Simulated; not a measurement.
```
W Te H
1.0
     3.50984    0.00000    0.00000
    -1.75492    3.03961    0.00000
     0.00000    0.00000   19.14821
W Te H
1 2 1
Direct
  0.00000 0.00000 0.30416
  0.33333 0.66667 0.39972
  0.33333 0.66667 0.20890
  0.33333 0.66667 0.49504
```

PAW files of the earlier set (soft_1); spin-polarised.

All numbers below come from DFT PBE+D3(BJ), scalar-relativistic, plane waves, PAW.

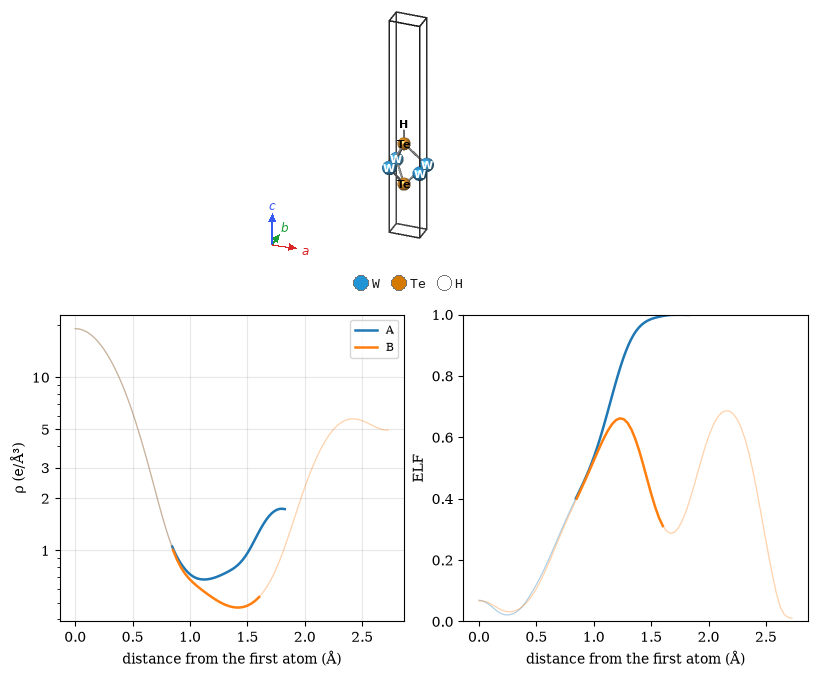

Te$_{2}$HW (slab). Valence charge density (pseudo) and electron localisation function along straight lines between neighbouring atoms. Thin, pale parts lie inside the atomic spheres. The structure is drawn too.

Core electrons are frozen (PAW), and the valence fields are smoothed inside the atomic spheres.

### Which curve belongs to which contact (Te–H and Te–W)? The first atom named is at distance zero.

Curve A: Te–H (1.83 Å): ρ at the midpoint is about 0.86 e/Å³; the ELF climbs to about 1 towards the hydrogen, as it does in any bond to H. Curve B: Te–W (2.73 Å): the density is about 0.47 e/Å³ at the midpoint; the ELF peaks at about 0.65 between the atoms.

Cost: the PBE+D3(BJ) relaxation behind this (4 atoms in its input) needed 1.9 min (wall time) on one thread of Arm Neoverse V1, with a peak memory of 0.46 GiB. Command: `dft run input.yaml --threads 1 --pin off --max-ram 3072MiB --backend cpu --events-out ev --progress --plain --runs-dir out`. The host was shared, so the time is rough. The program was a development build.
